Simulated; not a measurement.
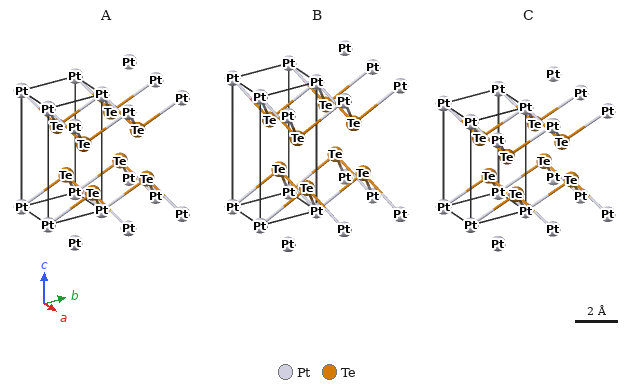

3 geometries from one relaxation of crystalline Te₂Pt (built on the 1T (CdI2) bulk type), in shuffled order. The picture is a ball-and-stick view of the cell of the calculation, repeated 2 × 2 × 1 with one cell outlined, seen slightly off an axis.

Computed with an electronic-structure code, DFT, PBE-D3(BJ), plane waves, PAW. Set-up: plane-wave cutoff 420 eV; k-point mesh 6 × 6 × 4; occupations fermi dirac; smearing width 0.02 eV; no spin polarisation; cell and atoms relaxed; force threshold 0.005 eV/Å.

Q: Put them in the order of the run, from the start to the converged end.

A: B, A, C. They are steps 0, 2, 7, at +433 meV per atom, +51.1 meV per atom relative to the last. After 6 accepted moves (7 points after the start) the energy has fallen by 433 meV per atom. Largest force component: 2 eV/Å at the start, 0.0019 eV/Å at the end. Pressure: −12.85 GPa at the start and −0.01 GPa at the end. The SCF was repeated once at an unchanged geometry on a basis and grid sized afresh for the cell, which shifted the energy by 1.1 meV per atom at most. The largest moves relative to the cell, 0.010 Å, are those of Te atoms. Pt stays in place. The volume changes by −23.2 %, with a = b 4.139 → 4.048 Å (−2.2 %), c 6.396 → 5.137 Å (−19.7 %). Near-neighbour distances that change, for instance: Te–Te 4.126 → 3.587 Å, Te–Te 3.861 → 3.362 Å, Pt–Te 2.922 → 2.704 Å. Bond angles that change, for instance: Te–Pt–Te 90.2° → 96.9°, Pt–Te–Pt 90.2° → 96.9°, Te–Pt–Te 89.8° → 83.1°. The space group stays P-3m1 (No. 164).

Time and hardware: the PBE-D3(BJ) relaxation behind this (3 atoms in its input) took 16 s of wall time on 2 threads of Arm Neoverse V1, with a peak memory of 0.36 GiB. Command: `dft run input.yaml --threads 2 --pin off --max-ram 2211MiB --backend cpu --events-out ev --progress --plain --runs-dir out`. The host was shared with other jobs. The program was a development build.
